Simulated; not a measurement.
## Electronic structure of Ca$_{3}$SiO in real space

```
CELL_PARAMETERS angstrom
3.69517 0.00000 0.00000
0.00000 12.12005 0.00000
0.00000 0.00000 9.31356
ATOMIC_POSITIONS crystal
Ca 0.00000 0.36896 0.04644
Ca 0.50000 0.86896 0.04644
Ca 0.00000 0.63104 0.54644
Ca 0.50000 0.13104 0.54644
Ca 0.00000 0.63104 0.95356
Ca 0.50000 0.13104 0.95356
Ca 0.00000 0.36896 0.45356
Ca 0.50000 0.86896 0.45356
Ca 0.00000 0.04983 0.25000
Ca 0.50000 0.54983 0.25000
Ca 0.00000 0.95017 0.75000
Ca 0.50000 0.45017 0.75000
Si 0.00000 0.74706 0.25000
Si 0.50000 0.24706 0.25000
Si 0.00000 0.25294 0.75000
Si 0.50000 0.75294 0.75000
O 0.00000 0.00000 0.00000
O 0.50000 0.50000 0.00000
O 0.00000 0.00000 0.50000
O 0.50000 0.50000 0.50000
```

Space group Cmcm; a cell that goes back to a database of computed crystals (as listed there, or changed since), not necessarily the ambient phase; started from the Ti3ZnN-63 prototype, which need not be the ambient phase.

These are results of DFT, PBEsol, plane waves, PAW, not measurements.

The density is the valence pseudo-density of a PAW calculation; it isn't the true density close to the nuclei.

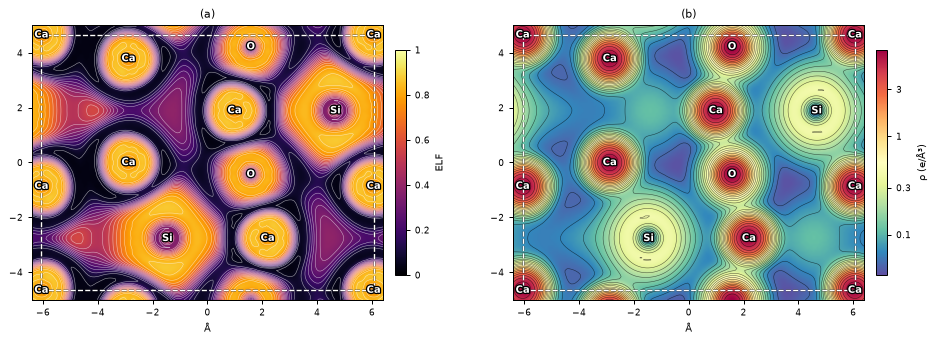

Figure 1. (a) electron localisation function; (b) valence pseudo-density on the (100) plane of the conventional cell.

Q: What does the map show?

A: The plane passes through Ca, Si and O nuclei.
Ca–O (2.41 Å): ρ at the midpoint is about 0.26 e/Å³; the ELF peaks at about 0.85 in the valence shell of O, 0.7 Å from its nucleus, and drops to about 0.05 between the two atoms (an ionic contact with no shared pair).
Ca–Si (3.10 Å): the density is about 0.17 e/Å³ at the midpoint; the ELF peaks at about 0.85 in the valence shell of Si, 1.1 Å from its nucleus, and is about 0.50 at the midpoint.
Between the atoms the lowest density in this plane is 0.04 e/Å³.
The features right at Ca lie inside the PAW spheres, where the map follows smoothed inner orbitals and isn't to be read closely.

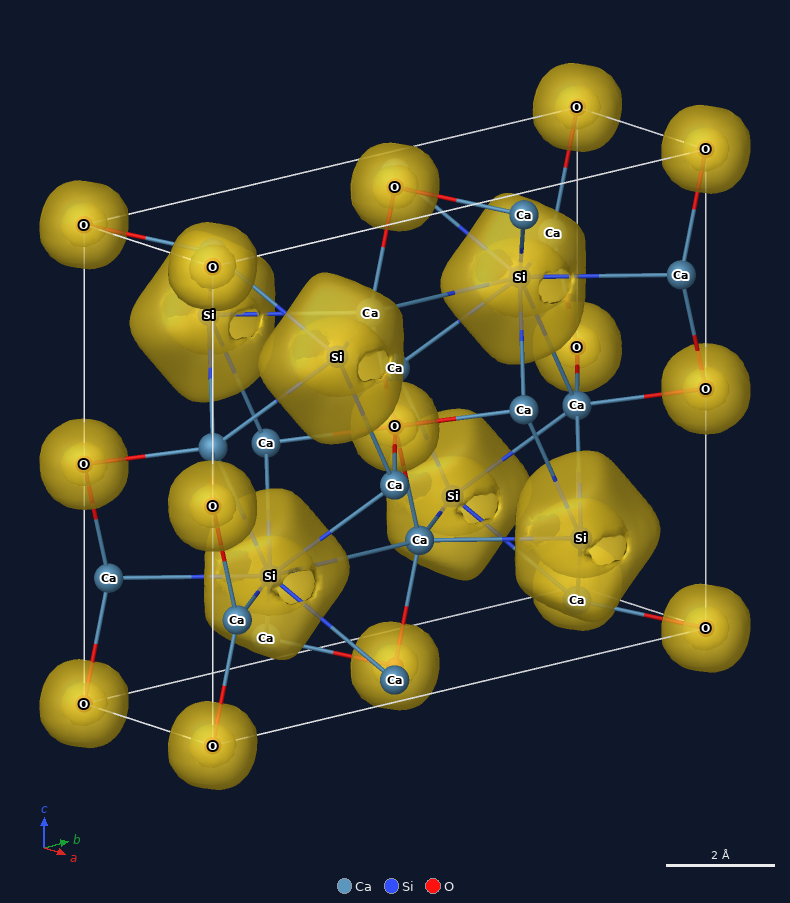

Figure 2. Isosurface of the ELF at 0.75 (yellow), seen at an oblique angle. Only the valence region is drawn (cores and ρ < 0.01 e/Å³ removed). Sticks mark near contacts.

Q: Describe the localisation domains.

A: The ELF exceeds this value in four regions wrapped around O (the valence shell of each) and four regions wrapped around Si (the valence shell of each), counted in one cell of 20 atoms. Regions shared between cells count once. Along the contacts the grid gives the following. Ca–Si (3.02 Å): the ELF peaks at about 0.75 in the valence shell of Si, 1.0 Å from its nucleus, and is about 0.35 at the midpoint.

Timing: the PBEsol relaxation behind this (10 atoms in its input) needed 51 s on 4 threads of Arm Neoverse V1, with a peak memory of 0.74 GiB. The command was `dft run input.yaml --threads 4 --pin off --max-ram 4608MiB --backend cpu --events-out ev --progress --plain --runs-dir out`. The host was shared with other jobs. The program was a development build.
